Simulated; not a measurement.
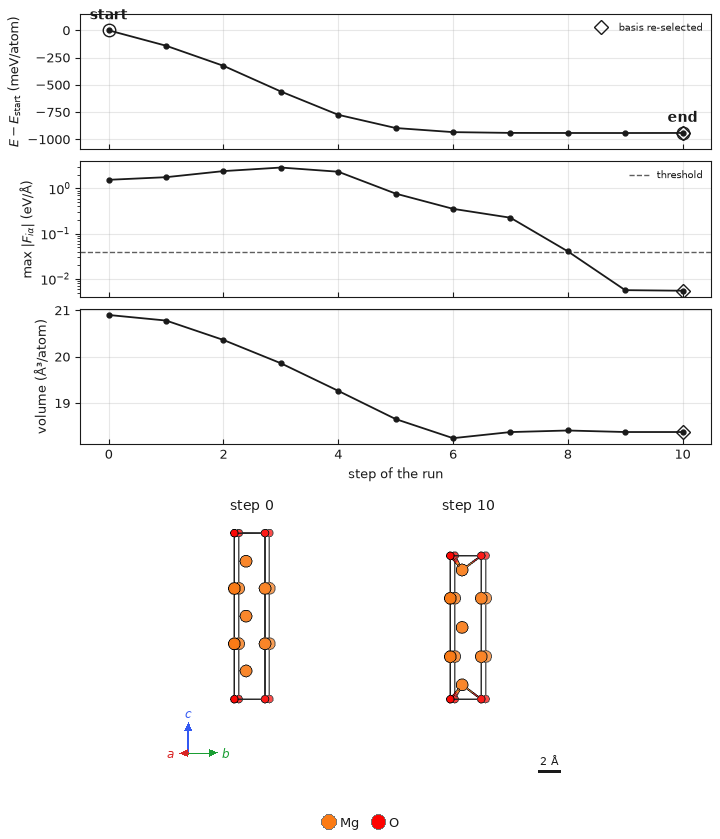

First and last geometry of a relaxation of a crystal of Mg₅O (a generated structure, set up in P-6m2) (coarse preliminary run), with the history of the run. A ball-and-stick model of the cell of the calculation, seen from a free direction.

Computed with DFT PBE, scalar-relativistic, plane waves, PAW.

The input:
```yaml
crystal:
  lattice:
    - [3.07013435, 0.0, 0.0]
    - [-1.53506718, 2.65881434, 0.0]
    - [0.0, 0.0, 15.36260245]
  atoms:
    - { symbol: Mg, position: [0.66666667, 0.33333333, 0.16976275] }
    - { symbol: Mg, position: [0.0, 0.0, 0.33336717] }
    - { symbol: Mg, position: [0.66666667, 0.33333333, 0.5] }
    - { symbol: Mg, position: [0.0, 0.0, 0.66663283] }
    - { symbol: Mg, position: [0.66666667, 0.33333333, 0.83023725] }
    - { symbol: O, position: [0.0, 0.0, 0.0], spin: 1.0 }
basis:
  ecutwfc: 420
kpoints:
  mp_grid: { grid: [6, 6, 1] }
hamiltonian:
  xc: pbe
scf:
  occupations: { method: gaussian, width: 0.1 }
  lower_state_search: "off"
output:
  forces: true
  stress: true
  eigenvalues: true
  populations: true
magnetization:
  spin_polarized: true
relax:
  adjacent_minimum: "off"
  f_tol: 0.04
  max_steps: 70
  cell: { stress_tol: 0.4 }
```

Command:
```bash
dft run input.yaml --threads 1 --pin off --max-ram 2560MiB --backend cpu --events-out ev --progress --plain --runs-dir out
```

### What do the curves and the structures tell?

It converged. Over 9 accepted moves (10 points after the start) the energy falls by 941 meV per atom. Largest force component: 1.6 eV/Å at the start, 0.0055 eV/Å at the end. Pressure: 0.06 GPa at the start and −0.08 GPa at the end. The SCF was repeated once at an unchanged geometry on a basis and grid sized afresh for the cell, which shifted the energy by 0.5 meV per atom at most. The largest moves relative to the cell, 0.93 Å, are those of Mg1 and Mg5. Mg1 goes along −c. O stays in place. The drawn cell changes as follows: a = b 3.070 → 3.098 Å (+0.9 %), c 15.363 → 13.269 Å (−13.6 %); the volume changes by −12.1 %. Some distances before and after: Mg1–Mg5 5.216 → 2.644 Å, Mg1–O6 3.153 → 2.224 Å. New near contacts form: Mg1–O6 (3.15 → 2.22 Å), Mg5–O6 (3.15 → 2.22 Å). The space group stays P-6m2 (No. 187). The program noted that the starting moments weren't kept. Cost: 89 s on 1 thread of Intel(R) Xeon(R) Platinum 8259CL CPU @ 2.50GHz (Skylake/Cascade Lake), on a shared host, peak memory 0.43 GiB.

```tsv
step	E − E(0), meV/atom	largest force component, eV/Å	pressure, GPa	volume, Å³/atom	note
0	0.00	1.5553	0.06	20.901	
1	-141.17	1.7774	-1.75	20.781	
2	-325.35	2.4228	-3.03	20.362	
3	-560.76	2.9039	-3.71	19.860	
4	-774.53	2.3471	-3.00	19.265	
5	-895.60	0.7704	-0.89	18.658	
6	-933.36	0.3550	0.48	18.246	
7	-940.48	0.2260	-0.19	18.377	
8	-941.19	0.0408	-0.12	18.411	
9	-941.43	0.0057	-0.03	18.378	
10	-940.90	0.0055	-0.08	18.378	same geometry, new basis
```
